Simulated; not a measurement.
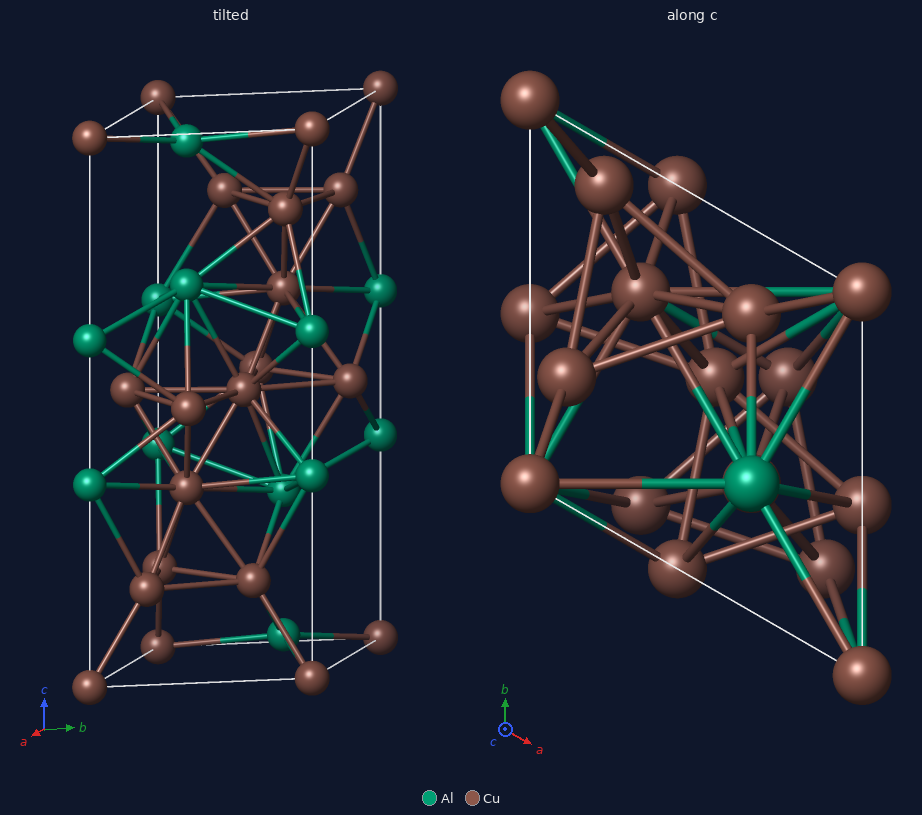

We look at a ball-and-stick model of the crystal slightly off an axis and along the c axis. The frame is the conventional unit cell; atoms at its boundary are shown with their periodic copies. Cell: a = 4.82 Å, b = 4.82 Å, c = 11.83 Å, α = 90.00°, β = 90.00°, γ = 120.00°.

The initial geometry was a structure type filled with these elements by a generator (whether the compound takes this form wasn't checked). Earlier steps of the study, as a rule a relaxation of our own, may have changed the cell and positions, so they can lie some per cent off the listed ones. An electronic-structure calculation with the program was run on it.

### Explain the picture.

It has the composition AlCu2. Space group R32 (No. 155), lattice rhombohedral (trigonal R). In the cell are 6 Al, 12 Cu, which makes 6 formula units. With all contacts inside bonding distance counted, the coordination numbers are Al 12 and Cu 10 to 12 (mean 10.5).

Computed with DFT PBE, scalar-relativistic, plane waves, PAW. Settings: a 420 eV plane-wave basis, k-points about 0.13 Å⁻¹ apart, Gaussian smearing of 0.1 eV, no spin polarisation.

### What does the calculation say: metal or gapped?

No gap: in this calculation bands cross the Fermi level.

### What charge does Bader's analysis assign to each element?

Al +1.01 e; Cu -0.53 to -0.43 e.

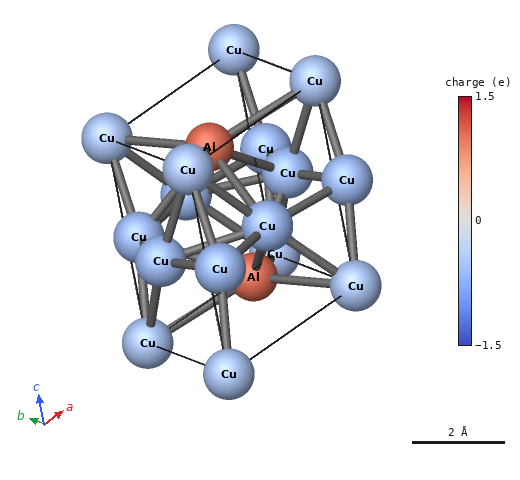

The atoms coloured by those charges. The run's cell of 6 atoms is drawn in a reduced setting, so axes and origin can differ from the first picture.

### Is the structure in equilibrium?

Yes. All forces vanish to within 0.01 eV/Å. The pressure is 0.0 GPa, close to zero.

The PBE single point behind this (6 atoms in its input) needed 97 s of wall time on 4 threads of Arm Neoverse V1, with a peak memory of 1.2 GiB. The command was `dft run input.yaml --threads 4 --pin off --max-ram 8192MiB --backend cpu --events-out ev --progress --plain --runs-dir out`. The host was shared, so the time is rough. The program was a development build.
